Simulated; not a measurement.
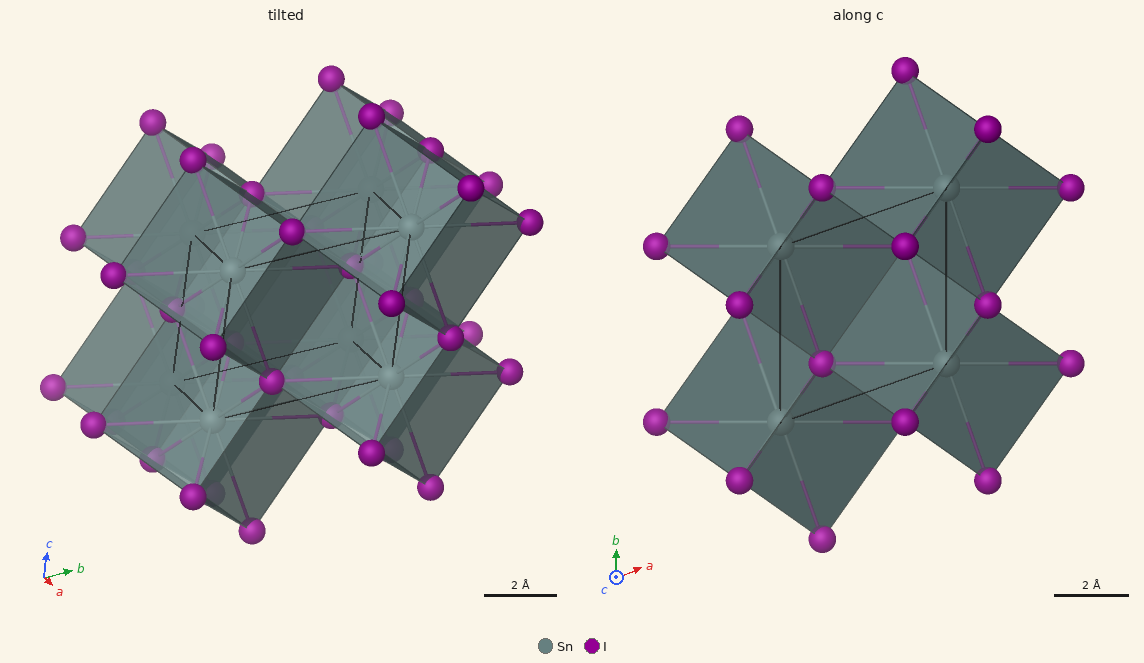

This polyhedral model is shown slightly off an axis and along the c axis. Atoms at the boundary of the simulation cell (the box) are drawn once for each face, edge or corner they touch. Some neighbours outside the box are added.

Input deck:
```yaml
crystal:
  lattice:
    - [0.0, 3.9144023984, 3.9144023984]
    - [3.9144023984, 0.0, 3.9144023984]
    - [3.9144023984, 3.9144023984, 0.0]
  atoms:
    - { symbol: Sn, position: [0.0, 0.0, 0.0] }
    - { symbol: I, position: [0.25, 0.25, 0.25] }
    - { symbol: I, position: [0.75, 0.75, 0.75] }
kpoints:
  mp_grid: { grid: [4, 4, 4] }
  band_path:
    path:
      - [0.0, 0.0, 0.0]
      - [0.5, 0.0, 0.5]
      - [0.625, 0.25, 0.625]
      - [0.375, 0.375, 0.75]
      - [0.5, 0.5, 0.5]
      - [0.5, 0.25, 0.75]
      - [0.0, 0.5, 0.5]
      - [0.0, 0.234375, 0.234375]
    npoints: 1
hamiltonian:
  xc: hse06
scf:
  occupations: { method: fixed }
  n_extra_bands: 4
output:
  forces: true
  stress: true
  eigenvalues: true
```
Run as:
```sh
dft run input.yaml --threads 4 --pin off --max-ram 4608MiB --backend cpu --events-out ev --progress --plain --runs-dir out
```

Run with DFT, HSE06, plane waves, PAW and these settings: wavefunction cutoff 420 eV, Brillouin-zone sampling on a 4×4×4 mesh, no spin polarisation.

Does it come out as a metal, or with a gap?

Answer. A semiconductor at this level, with a gap of 2.13 eV, indirect; the smallest direct gap is 2.47 eV.

How far is the cell from zero pressure?

Answer. The computed pressure is -0.2 GPa (stretched: it would shrink).

The structure comes from a structure type filled with these elements by a generator (whether the compound takes this form wasn't checked). Earlier steps of the study may have refined or changed the cell and positions. It was run through an electronic-structure code as a DFT input.

Timing: the HSE06 single point behind this (3 atoms in its input) needed 45 s on 4 threads of Arm Neoverse V1, with a peak memory of 1.5 GiB. The host was shared, and the program was a development build.
